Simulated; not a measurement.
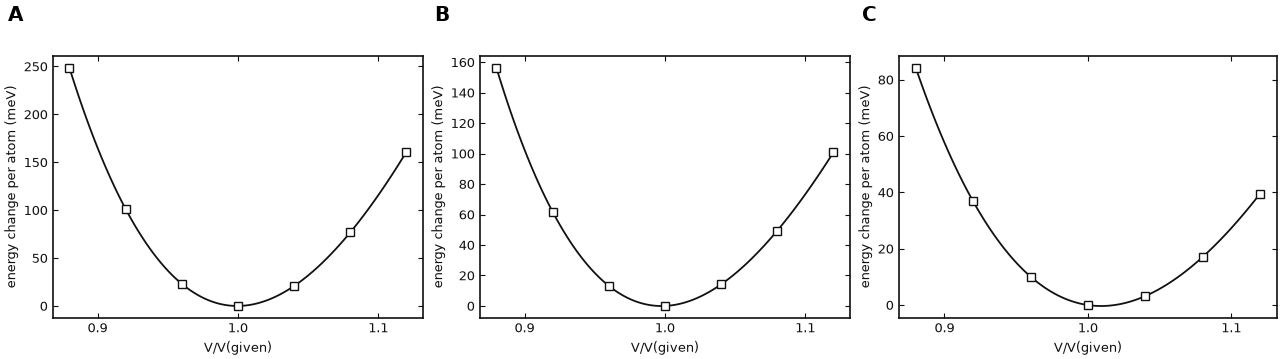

Each panel shows the energy change per atom against V/V(given) for one of these solids: Os, Fd-3m (No. 227), 21.4 Å³/atom; Pt, Fd-3m (No. 227), 24.1 Å³/atom; Sn, P6/mmm (No. 191), 27.9 Å³/atom.

Calculation: plane-wave DFT, scalar-relativistic PAW made under PBE with cores redone for the functional, no dispersion; the given relaxed cell is scaled uniformly, energy at zero smearing counts from the unscaled cell, pressure at the given Fermi-Dirac smearing is positive in compression. Level: PBE, no spin polarisation.

Match the panels to the solids.

A is Os (energy change per atom from 0 meV to 249 meV, V0 21.44 Å³/atom, B0 205 GPa); B is Pt (energy change per atom from 0 meV to 156 meV, V0 24.08 Å³/atom, B0 114 GPa); C is Sn (energy change per atom from 0.00 meV to 84.24 meV, V0 28.12 Å³/atom, B0 45.7 GPa).

Cost: 21 timed runs behind this (PBE equation of state; inputs of 2 to 3 atoms) needed 2.8 to 14 s of wall time each (median 4 s), on one thread of Intel Xeon Platinum 8259CL (Skylake/Cascade Lake). The hosts were shared, so the times are rough. The program was a development build.
